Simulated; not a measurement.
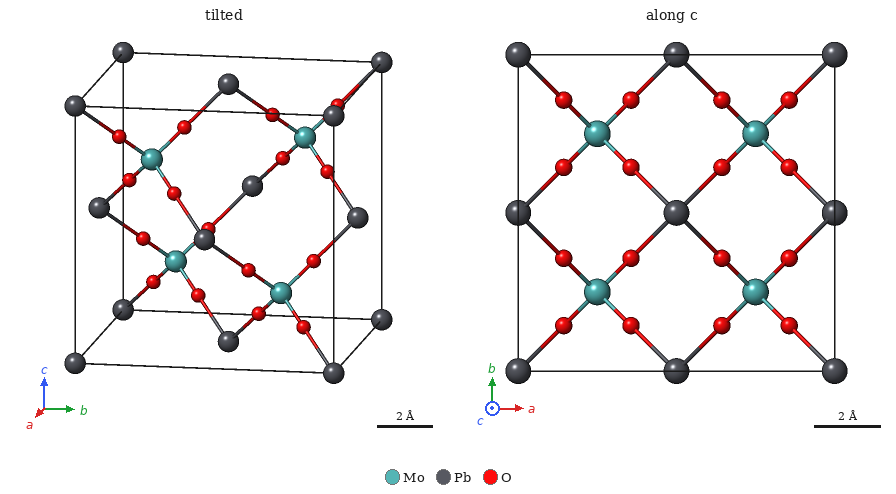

This ball-and-stick model is shown slightly off an axis and along the c axis. The wireframe shows the conventional unit cell. Cell: a = 9.64 Å, b = 9.64 Å, c = 9.64 Å, α = 90.00°, β = 90.00°, γ = 90.00°.

The structure comes from a structure type filled with these elements by a generator (whether the compound takes this form wasn't checked). Earlier steps of the study may have refined or changed the cell and positions. It went into a calculation with the program.

**What can be read from this drawing?**

The structure is one of MoPbO$_{4}$. The symmetry is that of F-43m (No. 216), on a face-centred cubic lattice. One cell contains 4 Mo, 4 Pb, 16 O, 24 atoms in all. Around each Mo lie four O in a tetrahedral arrangement at about 1.8 Å. Each Pb atom is coordinated by four O in a tetrahedral arrangement at about 2.4 Å. Each O has one Mo and one Pb in a nearly linear arrangement (about 1.8 Å to Mo, 2.4 Å to Pb). The bonds build a three-dimensional framework.

The calculation: DFT r2SCAN, scalar-relativistic, plane waves, PAW, with a basis cut at 500 eV, k-points about 0.28 Å⁻¹ apart, Gaussian smearing of 0.02 eV, no spin polarisation.

**What is the band gap, if any?**

An insulator at this level, with a gap of 4.05 eV, indirect.

**How are the electrons shared out in a Bader analysis?**

Mo +2.72 e; Pb +1.55 e; O -1.07 e.

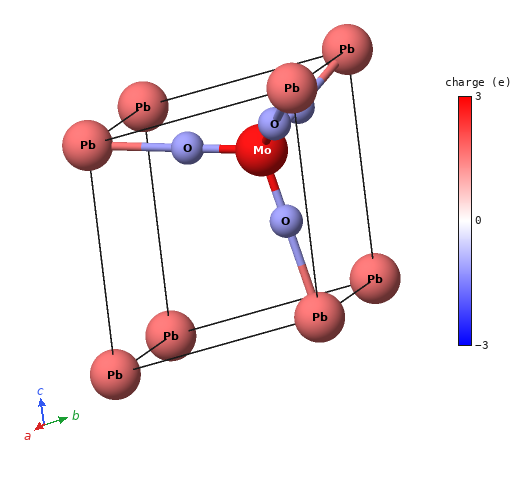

The atoms coloured by those charges. The run's cell of 6 atoms is drawn, so axes and origin can differ from the first picture.

**Is the structure relaxed at this level of theory?**

No. The largest force is 0.36 eV/Å, on O. The pressure is -1.2 GPa, so the cell would contract.

The r2SCAN single point behind this (6 atoms in its input) took 2.7 min (wall time) on one thread of AMD EPYC 7R43 (Zen 3), with a peak memory of 1.2 GiB. Command: `dft run input.yaml --threads 1 --pin off --max-ram 2560MiB --backend cpu --events-out ev --progress --plain --runs-dir out`. The host was shared, so the time is rough. The program was a development build.
